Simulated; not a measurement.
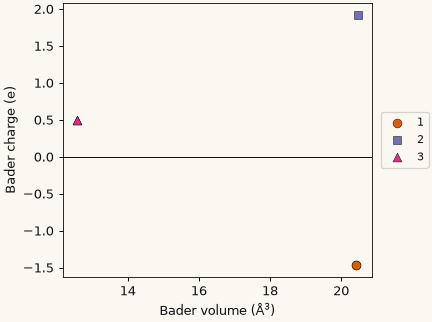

Bader charges of the atoms (positive: electrons lost), against the volumes of their basins.

The material is ThSi₂Pt₂, space group I4/mmm (No. 139), 5 atoms in the cell.

Level of theory: DFT with HSE06, PAW plane waves, no spin polarisation, 3×3×3 k mesh, 420 eV cutoff.

Which number is which element?

1 is Pt; 2 is Th; 3 is Si. The Bader charges are Th +1.92 e, Si +0.50 e and Pt −1.46 e.

The structure was built from a prototype or by substitution, so it need not be a known phase. The atoms aren't at rest in this cell (largest force 1.5 eV/Å), so the relaxed material can differ. The cell is at 7 GPa in this functional. Spin-orbit coupling is left out, which matters for Th and Pt.

Timing: the run behind this (5 atoms in its input) took 50 s on 2 threads (processor not recorded). The program was a development build.
